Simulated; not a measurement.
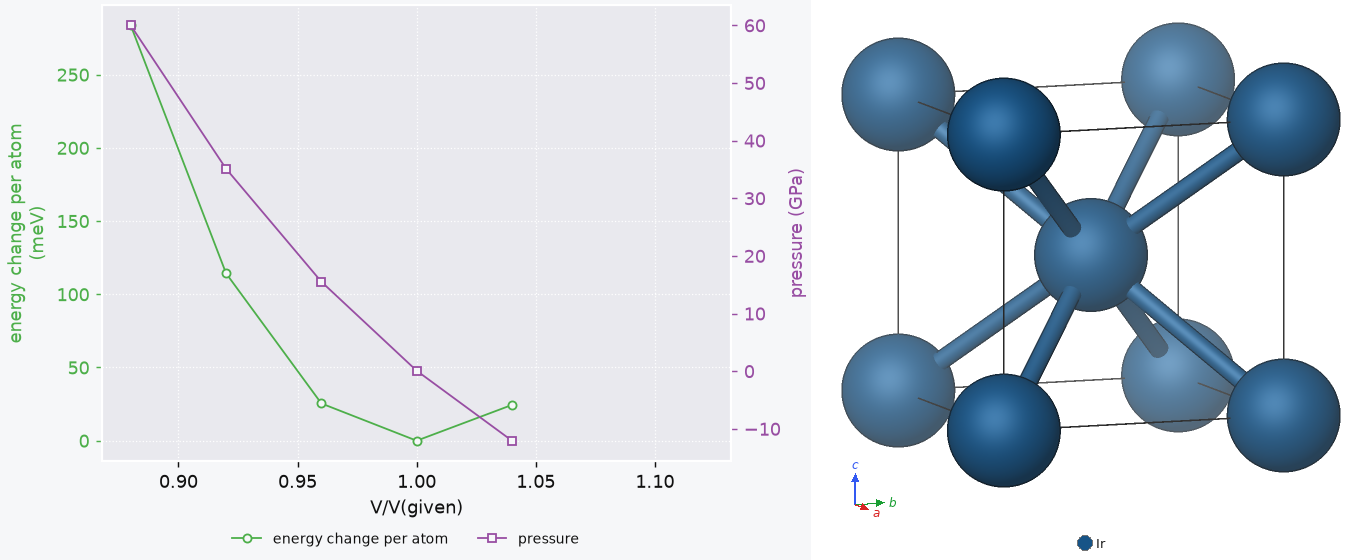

The figure shows the energy change per atom and pressure against V/V(given) for Ir, space group Im-3m (No. 229). The conventional cell is drawn beside the plot.

Cell as given: a = 2.665 Å, b = 2.665 Å, c = 2.665 Å, α = 109.47°, β = 109.47°, γ = 109.47°; 1 atom.

Method: plane-wave DFT, scalar-relativistic PAW made under PBE with cores redone for the functional, no dispersion; the given relaxed cell is scaled uniformly, energy at zero smearing counts from the unscaled cell, pressure at the given Fermi-Dirac smearing is positive in compression. Level: PBEsol, no spin polarisation.

```json
{"setting": "wave cutoff", "value": "420 eV"}
{"setting": "smearing width", "value": "0.1 eV"}
{"setting": "k mesh", "value": "16×16×16"}
```

V(given) is 14.57 Å³/atom.

The points at V/V(given) 1.08 and 1.12 are left out of the plot. What values does the calculation give there?

```csv
V/V(given),energy change per atom (meV),pressure (GPa)
1.08,88,-21.57
1.12,182,-28.97
```

Timing: 7 timed runs behind this (PBEsol equation of state) took 0.73 to 1.5 s of wall time each (median 0.78 s), on 2 threads of Arm Neoverse V2. The hosts were shared, so the times are rough. The program was a development build.
